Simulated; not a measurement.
Structure of Pd:

```cif
data_structure
_symmetry_space_group_name_H-M 'Pm-3m'
_symmetry_Int_Tables_number 221
_cell_length_a 2.5666
_cell_length_b 2.5666
_cell_length_c 2.5666
_cell_angle_alpha 90.000
_cell_angle_beta 90.000
_cell_angle_gamma 90.000
_cell_volume 16.91
loop_
_atom_site_label
_atom_site_type_symbol
_atom_site_symmetry_multiplicity
_atom_site_Wyckoff_symbol
_atom_site_fract_x
_atom_site_fract_y
_atom_site_fract_z
_atom_site_occupancy
Pd1 Pd 1 a 0.00000 0.00000 0.00000 1
```

Basis of the simulation: the end point of a relaxation with DFT, PBEsol, plane waves (420 eV) with PAW, scalar-relativistic; the starting structure was generated, so it need not be a known form of this composition.

**Predict radii and indices of the first 4 visible rings (3 % of the strongest or more) for λ = 0.3100 Å and a flat detector at 800 mm.**

```tsv
ring	radius	2θ (°)	d (Å)	hkl
1	97.2 mm	6.92	2.57	100
2	138.2 mm	9.80	1.815	110
3	170.2 mm	12.01	1.482	111
4	197.6 mm	13.87	1.283	200
```

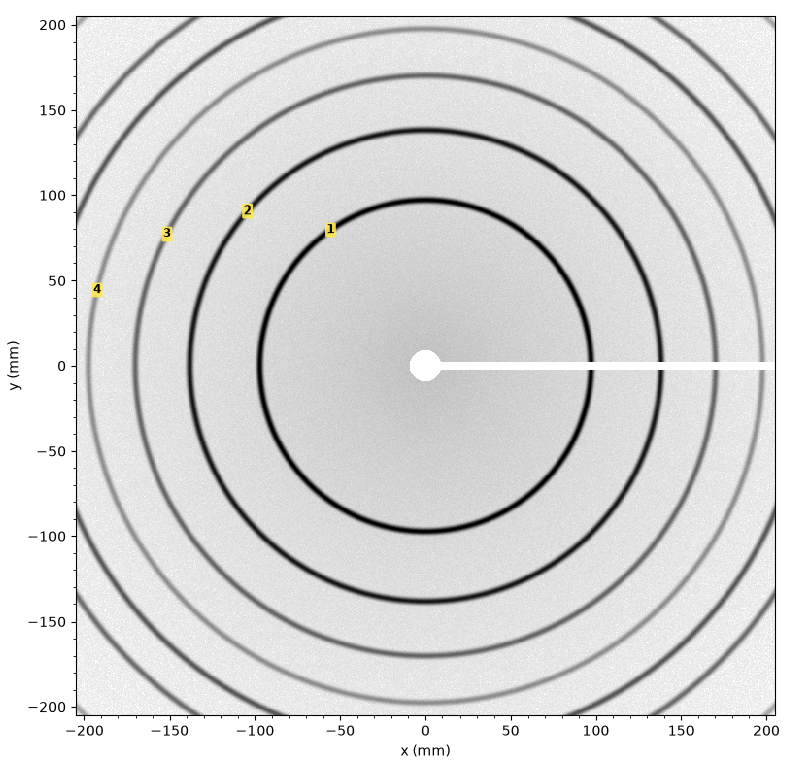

Simulated X-ray powder rings on a flat area detector normal to the beam: λ = 0.3100 Å, sample-to-detector distance 800 mm, axes in mm from the beam centre, beam polarised horizontally, for a fine-grained powder without texture. Kinematic intensities with B = 0.3 Å² for all atoms, without absorption; brightness goes as intensity to the power 0.4, clipped at the top, with counting noise. Reflections closer than the ring width show as one ring. The numbers mark the rings of the table.

Run time: the PBEsol relaxation behind this took 2.4 s (wall time) on 2 threads (processor not recorded). The program was a development build.
